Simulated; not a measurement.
System: CaPb3, space group Pm-3m, 4 atoms in the cell, a structure borrowed from another compound.

```cif
data_structure
_symmetry_space_group_name_H-M 'P 1'
_symmetry_Int_Tables_number 1
_cell_length_a 4.9342
_cell_length_b 4.9342
_cell_length_c 4.9342
_cell_angle_alpha 90.000
_cell_angle_beta 90.000
_cell_angle_gamma 90.000
_cell_volume 120.13
loop_
_atom_site_label
_atom_site_type_symbol
_atom_site_fract_x
_atom_site_fract_y
_atom_site_fract_z
_atom_site_occupancy
Ca1 Ca 0.00000 0.00000 0.00000 1
Pb1 Pb 0.00000 0.50000 0.50000 1
Pb2 Pb 0.50000 0.00000 0.50000 1
Pb3 Pb 0.50000 0.50000 0.00000 1
```

Computed with an electronic-structure code: DFT with r2SCAN, PAW plane waves, no spin polarisation, 7×7×7 k mesh, 500 eV cutoff.

Predict the main features of the band structure and density of states. The path is Γ–X–M–Γ–R–X–R–M.

A metal: 2 bands cross the Fermi level along this path. At M the nearest levels lie 0.43 eV below and 0.32 eV above the Fermi level. The density of states at the Fermi level isn't well fixed here: it changes fast, and within 0.3 eV it runs from 0.85 to 2.4 per eV and cell. By projected weight, the states within 0.3 eV of the Fermi level are Pb 6p almost alone.

The structure was built from a prototype or by substitution, so it need not be a known phase. Spin-orbit coupling is left out, which matters for Pb.

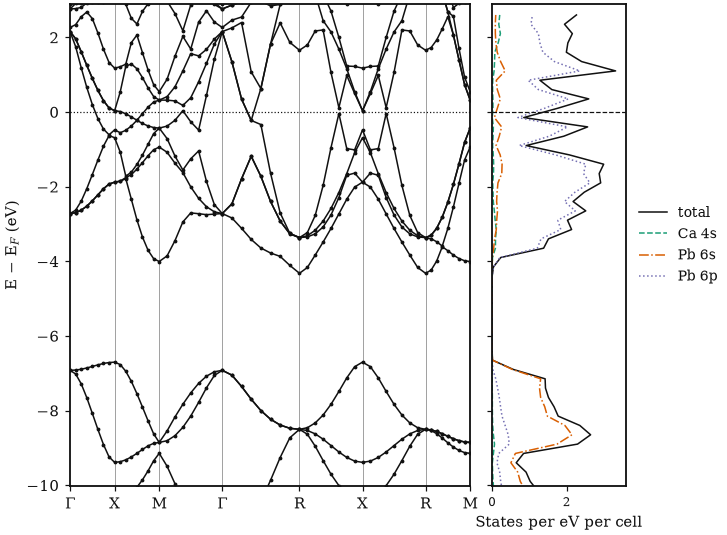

Band structure and density of states. Energies are counted from the Fermi level. The path runs straight from each named point to the next. The partial curves are projected on Löwdin-orthogonalised atomic shells.

The run behind this (4 atoms in its input) needed 18 s on one thread (processor not recorded). The program was a development build.
